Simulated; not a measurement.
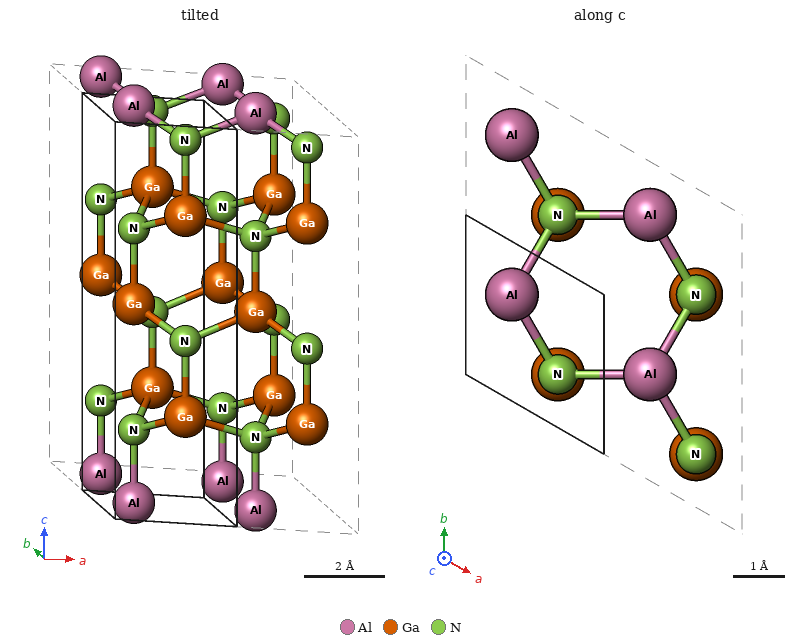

The image is a ball-and-stick drawing of a crystal, viewed slightly off an axis and along the c axis. One conventional unit cell is drawn solid; the view covers 2×2×1 cells.

AlGa3N4, space group P3m1 (No. 156), a = 3.16 Å, b = 3.16 Å, c = 10.28 Å, α = 90.00°, β = 90.00°, γ = 120.00°.

Electronic-structure method: unnamed code, difference of finished runs, DFT, r2SCAN, plane waves, PAW. Parameters: a 500 eV plane-wave basis.

Question: Is the electronic structure metallic or gapped?

Answer: A semiconductor at this level, with a gap of 2.80 eV.

Origin of the cell: a structure type filled with these elements by a generator (whether the compound takes this form wasn't checked). Earlier steps of the study may have refined or changed the cell and positions. It was run through an electronic-structure code as a DFT input.
